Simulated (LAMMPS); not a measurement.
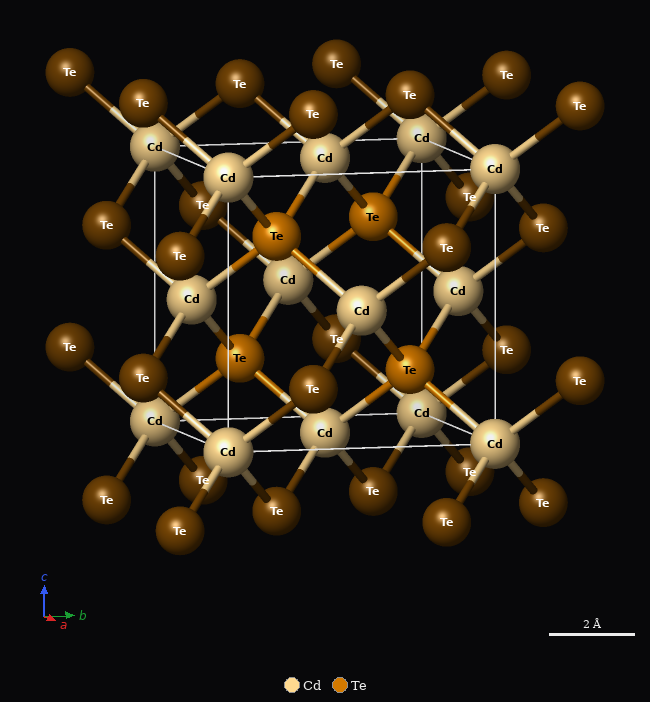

The starting structure (ball-and-stick view of the cell 4 times as large as that of the calculation, set on its symmetry axes, seen slightly off an axis; neighbours outside the cell are drawn fainter). Near neighbours in the crystal (not all of them lie inside the picture): Cd has 4 Te at 2.84 Å; Te has 4 Cd at 2.84 Å.

**Geometry relaxation of CdTe**

The run: geometry relaxation of CdTe (F-43m, 2 atoms in the cell). Method and program: classical potential CdTeSe.bop.table (style bop) (LAMMPS 22 Jul 2025 update 4).

The structure was built on a prototype by a generator. The geometry comes from this level: r2SCAN.

What the program printed:
```
using 1 OpenMP thread(s) per MPI task
Reading data file ...
  triclinic box = (0 0 0) to (4.638557 4.0171082 3.7873659) with tilt (2.3192785 2.3192785 1.3390361)
WARNING: Triclinic box skew is large. LAMMPS will run inefficiently. (src/src/domain.cpp:221)
  1 by 1 by 1 MPI processor grid
  reading atoms ...
  2 atoms
  read_data CPU = 0.001 seconds
Neighbor list info ...
  max neighbors/atom: 2000, page size: 100000
  master list distance cutoff = 6.649414
  ghost atom cutoff = 15
  binsize = 3.324707, bins = 3 2 2
  1 neighbor lists, perpetual/occasional/extra = 1 0 0
  (1) pair bop, perpetual
      attributes: full, newton on, ghost
      pair build: full/bin/ghost
      stencil: full/ghost/bin/3d
      bin: standard
Setting up cg style minimization ...
  Unit style    : metal
  Current step  : 0
WARNING: Energy due to 6 extra global DOFs will be included in minimizer energies
 (src/src/min.cpp:222)
Per MPI rank memory allocation (min/avg/max) = 6.249 | 6.249 | 6.249 Mbytes
   Step         PotEng         Press           Pxx            Pyy            Pzz            Pyz            Pxz            Pxy           Volume          Fmax
         0  -4.28854790 -11886.32859417 -11886.32795484 -11886.32830493 -11886.32952274 0.00007417 -0.00057043 -0.00080671 70.57220686 0.00000003
        10  -4.29731242 -1872.14296875 -2031.72144310 -1710.87935489 -1873.82810827 -467.34268019 -995.07719352 -1327.48668617 68.52862271 0.02728288
        20  -4.29769367 0.01639939 3.01189711 -3.06970979 0.10701084 2.42895658 1.93544883 5.15953135 68.17821157 0.00022483
        30  -4.29769367 -0.00009857 0.02007371 -0.02074922 0.00037979 0.00942922 0.00028640 -0.01135062 68.17821458 0.00000084
        33  -4.29769367 -0.00001354 -0.00586095 0.00588720 -0.00006689 -0.00286872 -0.00199240 -0.00131831 68.17821457 0.00000014
Loop time of 0.020241 on 1 procs for 33 steps with 2 atoms

97.7% CPU use with 1 MPI tasks x 1 OpenMP threads

Minimization stats:
  Stopping criterion = force tolerance
  Energy initial, next-to-last, final =
     -4.28854790469095   -4.2976936716007  -4.29769367160071
  Force two-norm initial, final = 0.90684216 4.711602e-07
  Force max component initial, final = 0.5235656 2.5341952e-07
  Final line search alpha, max atom move = 1 2.5341952e-07
  Iterations, force evaluations = 33 51

MPI task timing breakdown:
Section |  min time  |  avg time  |  max time  |%varavg| %total
---------------------------------------------------------------
Pair    | 0.018509   | 0.018509   | 0.018509   |   0.0 | 91.44
Neigh   | 0          | 0          | 0          |   0.0 |  0.00
Comm    | 0.00036531 | 0.00036531 | 0.00036531 |   0.0 |  1.80
Output  | 0.00022773 | 0.00022773 | 0.00022773 |   0.0 |  1.13
Modify  | 0          | 0          | 0          |   0.0 |  0.00
Other   |            | 0.001139   |            |       |  5.63

Nlocal:              2 ave           2 max           2 min
Histogram: 1 0 0 0 0 0 0 0 0 0
Nghost:           1239 ave        1239 max        1239 min
Histogram: 1 0 0 0 0 0 0 0 0 0
Neighs:              0 ave           0 max           0 min
Histogram: 1 0 0 0 0 0 0 0 0 0
FullNghs:           56 ave          56 max          56 min
Histogram: 1 0 0 0 0 0 0 0 0 0

Total # of neighbors = 56
Ave neighs/atom = 28
Neighbor list builds = 0
Dangerous builds = 0
Setting up cg style minimization ...
  Unit style    : metal
  Current step  : 33
WARNING: Energy due to 6 extra global DOFs will be included in minimizer energies
 (src/src/min.cpp:222)
Per MPI rank memory allocation (min/avg/max) = 7.548 | 7.548 | 7.548 Mbytes
   Step         PotEng         Press           Pxx            Pyy            Pzz            Pyz            Pxz            Pxy           Volume          Fmax
        33  -4.29769367 -0.00001354 -0.00586095 0.00588720 -0.00006689 -0.00286872 -0.00199240 -0.00131831 68.17821457 0.00000014
        34  -4.29769367 0.00000506 0.00060284 -0.00058168 -0.00000600 0.00128577 -0.00138409 -0.00067961 68.17821456 0.00000009
Loop time of 0.00173917 on 1 procs for 1 steps with 2 atoms

100.0% CPU use with 1 MPI tasks x 1 OpenMP threads

Minimization stats:
  Stopping criterion = force tolerance
  Energy initial, next-to-last, final =
     -4.29769367160071  -4.29769367160071  -4.29769367160072
  Force two-norm initial, final = 4.6727351e-07 1.9234532e-07
  Force max component initial, final = 2.5052094e-07 9.1555232e-08
  Final line search alpha, max atom move = 1 9.1555232e-08
  Iterations, force evaluations = 1 2

MPI task timing breakdown:
Section |  min time  |  avg time  |  max time  |%varavg| %total
---------------------------------------------------------------
Pair    | 0.0015369  | 0.0015369  | 0.0015369  |   0.0 | 88.37
Neigh   | 0          | 0          | 0          |   0.0 |  0.00
Comm    | 3.2259e-05 | 3.2259e-05 | 3.2259e-05 |   0.0 |  1.85
Output  | 0          | 0          | 0          |   0.0 |  0.00
Modify  | 0          | 0          | 0          |   0.0 |  0.00
Other   |            | 0.00017    |            |       |  9.78

Nlocal:              2 ave           2 max           2 min
Histogram: 1 0 0 0 0 0 0 0 0 0
Nghost:           1727 ave        1727 max        1727 min
Histogram: 1 0 0 0 0 0 0 0 0 0
Neighs:              0 ave           0 max           0 min
Histogram: 1 0 0 0 0 0 0 0 0 0
FullNghs:           56 ave          56 max          56 min
Histogram: 1 0 0 0 0 0 0 0 0 0

Total # of neighbors = 56
Ave neighs/atom = 28
Neighbor list builds = 0
Dangerous builds = 0
WARNING: No fixes with time integration, atoms won't move
Setting up Verlet run ...
  Unit style    : metal
  Current step  : 34
  Time step     : 0.001
Per MPI rank memory allocation (min/avg/max) = 5.173 | 5.173 | 5.173 Mbytes
   Step         PotEng         Press           Pxx            Pyy            Pzz            Pyz            Pxz            Pxy           Volume          Fmax
        34  -4.29769367 0.00000506 0.00060284 -0.00058168 -0.00000600 0.00128577 -0.00138409 -0.00067961 68.17821456 0.00000009
Loop time of 1.247e-06 on 1 procs for 0 steps with 2 atoms

240.6% CPU use with 1 MPI tasks x 1 OpenMP threads

MPI task timing breakdown:
Section |  min time  |  avg time  |  max time  |%varavg| %total
---------------------------------------------------------------
Pair    | 0          | 0          | 0          |   0.0 |  0.00
Neigh   | 0          | 0          | 0          |   0.0 |  0.00
Comm    | 0          | 0          | 0          |   0.0 |  0.00
Output  | 0          | 0          | 0          |   0.0 |  0.00
Modify  | 0          | 0          | 0          |   0.0 |  0.00
Other   |            | 1.247e-06  |            |       |100.00

Nlocal:              2 ave           2 max           2 min
Histogram: 1 0 0 0 0 0 0 0 0 0
Nghost:           1727 ave        1727 max        1727 min
Histogram: 1 0 0 0 0 0 0 0 0 0
Neighs:              0 ave           0 max           0 min
Histogram: 1 0 0 0 0 0 0 0 0 0
FullNghs:           56 ave          56 max          56 min
Histogram: 1 0 0 0 0 0 0 0 0 0

Total # of neighbors = 56
Ave neighs/atom = 28
Neighbor list builds = 0
Dangerous builds = 0
```

Trajectory as extended XYZ (Å, eV, eV/Å), 6 frames, from step=0 to step=34:
```
2
Lattice="4.6386 0.0000 0.0000 2.3193 4.0171 0.0000 2.3193 1.3390 3.7874" Properties=species:S:1:pos:R:3:forces:R:3 step=0 energy=-4.28855 pressure_GPa=-1.19
Cd    0.0000    0.0000    0.0000    0.0000   0.0000   0.0000
Te    2.3193    1.3390    0.9468    0.0000   0.0000   0.0000
2
Lattice="4.5922 0.0000 0.0000 2.3109 3.9790 0.0000 2.3128 1.3368 3.7504" Properties=species:S:1:pos:R:3:forces:R:3 step=10 energy=-4.29731 pressure_GPa=-0.19
Cd    0.0240    0.0193    0.0185    0.0273   0.0064  -0.0002
Te    2.3263    1.3478    0.9561   -0.0273  -0.0064   0.0002
2
Lattice="4.5855 0.0000 0.0000 2.2927 3.9712 0.0000 2.2928 1.3237 3.7440" Properties=species:S:1:pos:R:3:forces:R:3 step=20 energy=-4.29769 pressure_GPa=0.00
Cd    0.0265    0.0230    0.0217   -0.0002  -0.0001   0.0000
Te    2.3193    1.3467    0.9577    0.0002   0.0001   0.0000
2
Lattice="4.5855 0.0000 0.0000 2.2928 3.9712 0.0000 2.2927 1.3237 3.7440" Properties=species:S:1:pos:R:3:forces:R:3 step=30 energy=-4.29769 pressure_GPa=-0.00
Cd    0.0265    0.0230    0.0217    0.0000   0.0000   0.0000
Te    2.3193    1.3467    0.9577    0.0000   0.0000   0.0000
2
Lattice="4.5855 0.0000 0.0000 2.2928 3.9712 0.0000 2.2928 1.3237 3.7440" Properties=species:S:1:pos:R:3:forces:R:3 step=33 energy=-4.29769 pressure_GPa=-0.00
Cd    0.0265    0.0230    0.0217    0.0000   0.0000   0.0000
Te    2.3193    1.3467    0.9577    0.0000   0.0000   0.0000
2
Lattice="4.5855 0.0000 0.0000 2.2928 3.9712 0.0000 2.2928 1.3237 3.7440" Properties=species:S:1:pos:R:3:forces:R:3 step=34 energy=-4.29769 pressure_GPa=0.00
Cd    6.9048    1.3467    3.7657    0.0000   0.0000   0.0000
Te    2.3193    1.3467    0.9577    0.0000   0.0000   0.0000
```

This output came from the following input.

Input file:
```
units metal
boundary p p p
atom_style atomic
read_data data.lmp
pair_style bop
pair_coeff * * CdTeSe.bop.table Cd Te
comm_modify cutoff 15.0
thermo_style custom step pe press pxx pyy pzz pyz pxz pxy vol fmax
thermo_modify format float %.8f
dump 1 all custom 10 dump.lmp id type x y z fx fy fz
dump_modify 1 sort id format float %.8f
thermo 10
fix 1 all box/relax tri 0.0 vmax 0.001
min_style cg
minimize 0.0 1.0e-6 400 4000
minimize 0.0 1.0e-6 400 4000
unfix 1
undump 1
write_dump all custom end.lmp id type x y z modify sort id format float %.8f
run 0
```

File data.lmp:
```
crystal

2 atoms
2 atom types

0.0 4.63855701 xlo xhi
0.0 4.01710821 ylo yhi
0.0 3.78736594 zlo zhi
2.31927851 2.31927851 1.33903607 xy xz yz

Masses

1 112.4140
2 127.6000

Atoms

1 1 4.63855701 0.00000000 0.00000000
2 2 2.31927851 1.33903607 0.94684148
```

Launched with:
```bash
lmp -in in.lmp -log none -nocite
```

Summary:

- outcome: converged
- space group (tolerance 0.01 Å): F-43m (216)
- potential energy: −4.2977 eV
- pressure: 0.00 GPa
- final volume: 68.18 Å³
- final cell: a = 4.586 Å, b = 4.586 Å, c = 4.586 Å, α = 60.00°, β = 60.00°, γ = 60.00°
- hardware: 1 thread of Arm Neoverse N1, 98 GiB of memory available, shared host
- peak memory: 0.035 GiB

The LAMMPS run behind this (2 atoms in its input) needed 0.21 s of wall time on one thread of Arm Neoverse N1. The machine was shared, so the time is rough.
